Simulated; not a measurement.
## Electronic structure of LiTaO2 in real space

```
CELL_PARAMETERS angstrom
3.27136 0.00000 0.00000
-1.63568 2.83308 0.00000
0.00000 0.00000 7.22737
ATOMIC_POSITIONS crystal
Li 0.00000 0.00000 0.00000
Ta 0.00000 0.00000 0.50000
O 0.00000 0.00000 0.24431
O 0.00000 0.00000 0.75569
```

Space group P6/mmm; a structure generated by program, which may or may not match a known phase.

Level of theory: DFT PBE, scalar-relativistic, plane waves, PAW.

In a PAW calculation such maps are meaningful between the atoms, not at the nuclei.

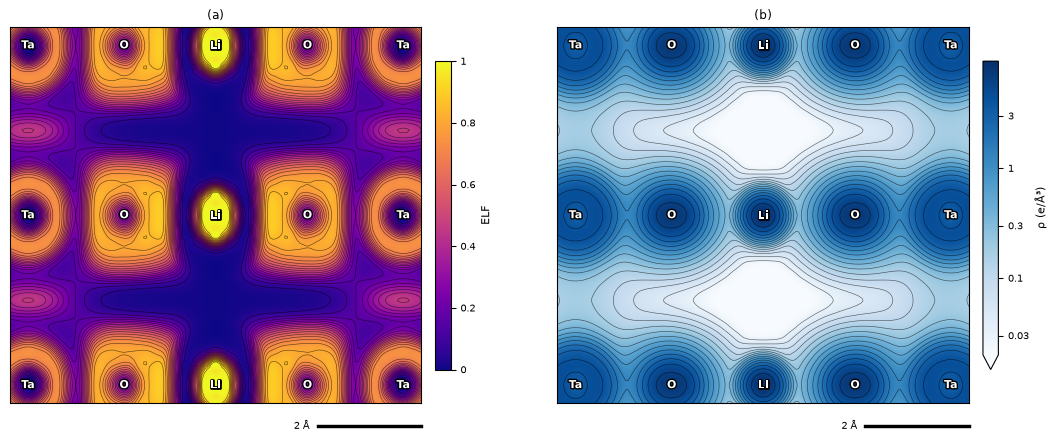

Figure 1. (a) ELF; (b) valence charge density (pseudo) on the (11̄0) plane of the conventional cell.

### What does the map show?

- Atoms in the plane: Li, Ta and O.
- Li–O (1.77 Å): ρ at the midpoint is about 0.6 e/Å³; the ELF peaks at about 0.90 in the valence shell of O, 0.7 Å from its nucleus, and is about 0.65 at the midpoint.
- Ta–O (1.85 Å): ρ at the midpoint is about 1.3 e/Å³; the ELF peaks at about 0.80 in the valence shell of O, 0.5 Å from its nucleus, and drops to about 0.25 between the two atoms (no localised pair shows between them).
- Between the atoms the lowest density in this plane is 0.007 e/Å³.
- The features right at Li and Ta lie inside the PAW spheres, where the map follows smoothed inner orbitals and isn't to be read closely.

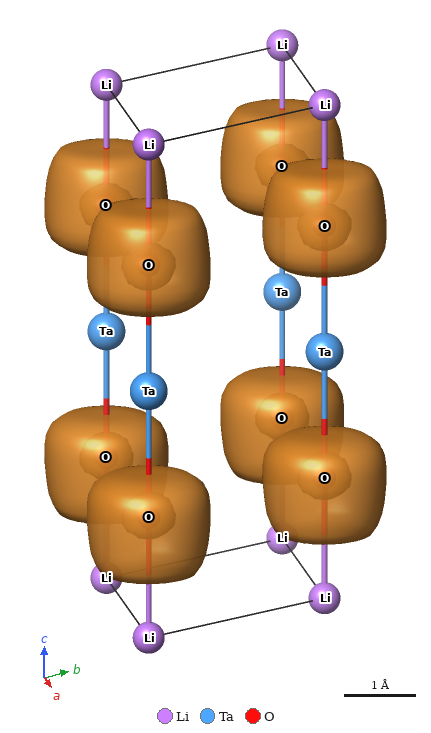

Figure 2. Isosurface of the ELF at 0.7 (orange), seen slightly off an axis. Core shells and regions of very low density are left out. Sticks mark near contacts.

### Describe the localisation domains.

At this value the surface marks out two regions wrapped around O (the valence shell of each), counted in one cell of 4 atoms. Any copies at cell faces, edges or corners count once.

### Metal or insulator at this level of theory?

It has no gap at the Fermi level in this calculation; for some compounds with open d or f shells that is a failure of the functional, or of the magnetic order tried, and not a property.

The PBE cell relaxation behind this (4 atoms in its input) took 64 s on one thread of Intel Xeon Platinum 8259CL (Skylake/Cascade Lake), with a peak memory of 0.53 GiB. Command: `dft run input.yaml --threads 1 --pin off --max-ram 2560MiB --backend cpu --events-out ev --progress --plain --runs-dir out`. The host was shared, and the program was a development build.
